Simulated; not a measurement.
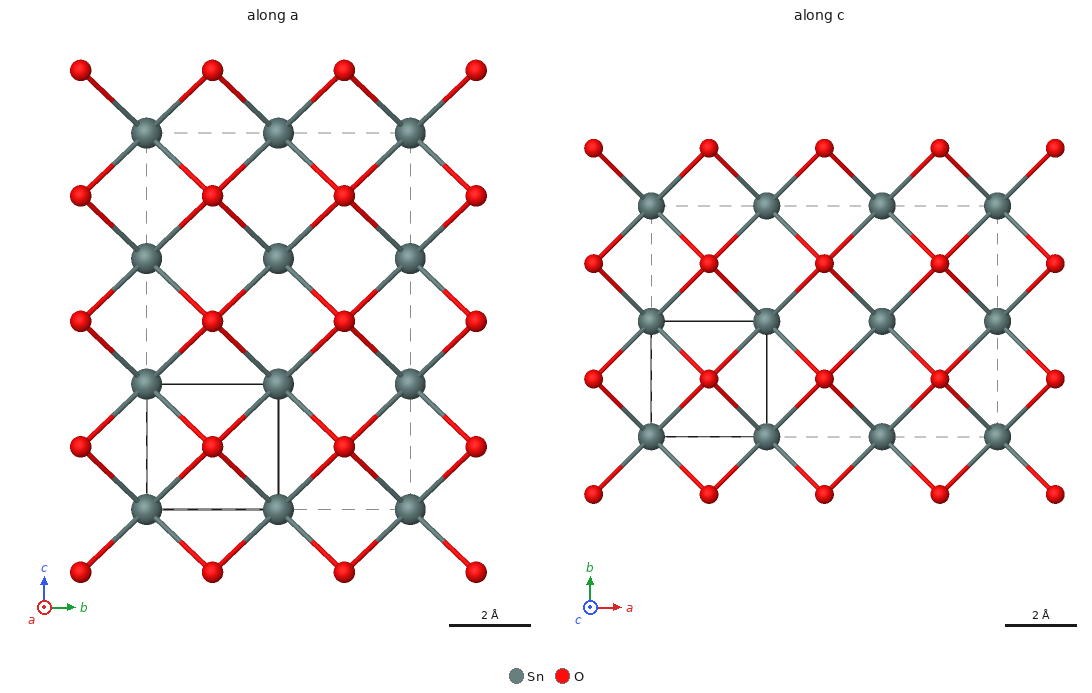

The structure above is drawn in ball-and-stick style and viewed along the a axis and along the c axis. Shown are 3×2×3 repeats of the conventional unit cell, one of them outlined in solid lines. A few atoms beyond the faces are included.

SnO, space group P4/mmm (No. 123), a = 3.26 Å, b = 3.26 Å, c = 3.10 Å, α = 90.00°, β = 90.00°, γ = 90.00°.

Computational set-up: DFT, PBE, plane waves, PAW, 420 eV cutoff, Brillouin-zone sampling on an 8×8×8 mesh, Fermi-Dirac smearing of 0.02 eV, no spin polarisation.

Question: What is the band gap, if any?

Answer: No gap: in this calculation bands cross the Fermi level.

Question: What is the pressure at this volume?

Answer: The computed pressure is -5.9 GPa (stretched: it would shrink). The stress isn't hydrostatic: its largest component is 7.9 GPa in size.

The model was built from a structure type filled with these elements by a generator (whether the compound takes this form wasn't checked). The cell was then strained or its atoms displaced on purpose. It was the input of a calculation with the program.

At this level of theory the cell isn't at rest (stretched, at -6 GPa), so its distances can differ from those at equilibrium, the more so the softer the solid.

The PBE single point behind this (2 atoms in its input) took 0.67 s of wall time on 4 threads (processor not recorded). The program was a development build.
